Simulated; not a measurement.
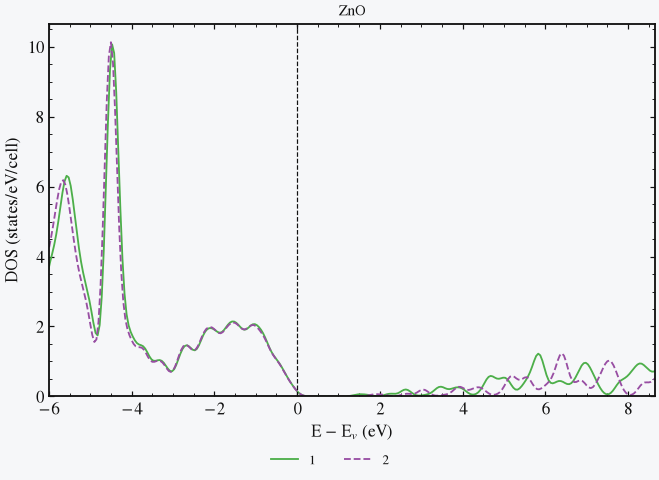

Total densities of states of ZnO, space group Imm2, 2 atoms in the cell, zincblende type, shear (xy) strain −4.0%, by two methods on the same cell. The curves are built from the levels of the k mesh with Gaussians 0.3 eV wide, which also blur the band edges. Each is counted from its own valence-band top.

Q: Which curve is which? The methods: PBE, r2SCAN.

A: 1 is PBE; 2 is r2SCAN. PBE gives a gap of 0.65 eV and r2SCAN gives a gap of 1.09 eV.

Settings. PBE: DFT, PBE, plane waves, PAW, no spin polarisation, 10×10×10 k mesh, 420 eV cutoff, Fermi-Dirac smearing of 0.02 eV. r2SCAN: DFT, r2SCAN, plane waves, PAW, no spin polarisation, 10×10×10 k mesh, 500 eV cutoff.

Time and hardware: of two timed runs behind this (inputs of 2 atoms), the shorter needed 3.4 s of wall time and the longer 7 s, on 2 threads of Arm Neoverse V1. The hosts were shared with other jobs. The program was a development build.
